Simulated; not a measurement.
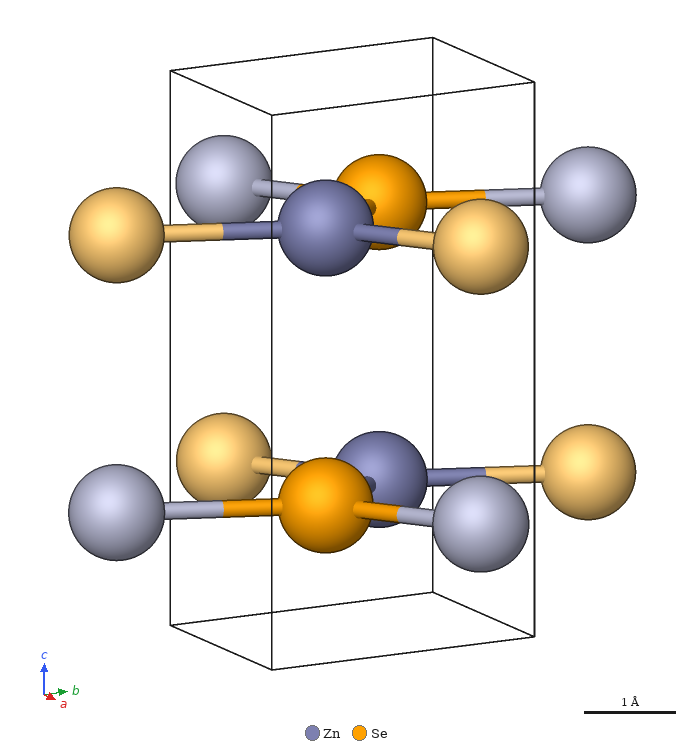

We look at a ball-and-stick model of the crystal slightly off an axis. The parallelepiped is the conventional unit cell. Atoms just outside the outline that bond to atoms inside are added, in fainter colours.

ZnSe, space group P6_3/mmc (No. 194), a = 4.151 Å, b = 4.151 Å, c = 6.175 Å, α = 90.00°, β = 90.00°, γ = 120.00°. The structure was taken from a structure type filled with these elements by a generator (whether the compound takes this form wasn't checked). Earlier steps of the study may have refined or changed the cell and positions. It went into a calculation with the program.

This one geometry was computed with an electronic-structure code (DFT, plane waves, PAW) at six levels of theory: r2SCAN, PBE with spin-orbit coupling, LDA, HSE06, PBE and PBE0. It was relaxed beforehand with r2SCAN.

Which level gives the highest pressure at this volume, and what does that say about its equilibrium volume?

Answer. Highest: PBE with spin-orbit coupling (2.0 GPa) and PBE (2.0 GPa), which points to the largest equilibrium volume. Lowest, with the smallest volume: LDA (-3.3 GPa). Levels within 0.5 GPa of each other can't be told apart.

How does the band gap change with the level of theory?

Answer. LDA: a gap of 0.12 eV, direct; PBE with spin-orbit coupling: a gap of 0.30 eV, direct; PBE: a gap of 0.34 eV, direct; r2SCAN: a gap of 0.84 eV, direct; HSE06: a gap of 1.38 eV, direct; PBE0: a gap of 2.03 eV, direct.

Collect the results in a table.

Answer.
| level | cutoff (eV) | k-mesh of the run's cell | gap (eV) | pressure (GPa) |
| --- | --- | --- | --- | --- |
| r2SCAN | 500 | 12×12×4 | 0.84 | 0.0 |
| PBE with spin-orbit coupling | 420 | 12×12×4 | 0.30 | 2.0 |
| LDA | 420 | 12×12×4 | 0.12 | -3.3 |
| HSE06 | 420 | 6×6×4 | 1.38 | 1.1 |
| PBE | 420 | 12×12×4 | 0.34 | 2.0 |
| PBE0 | 420 | 6×6×4 | 2.03 | 0.9 |

Gaps are taken on the k-mesh, the band path or extra points of each run.

Run times: 6 timed runs behind this (inputs of 4 atoms) needed 12 s to 12 min of wall time each (median 55 s), on 2 threads of Intel Xeon at 2.5 GHz (Skylake/Cascade Lake). Of these: LDA single point, 12 s; PBE band structure, 25 s; r2SCAN single point, 33 s; PBE0 single point, 11 min; HSE06 single point, 12 min. Launch command: `dft run input.yaml --threads 2 --pin off --max-ram 2211MiB --backend cpu --events-out ev --progress --plain --runs-dir out`. This isn't a like-for-like benchmark. The hosts were shared with other jobs. The program was a development build.
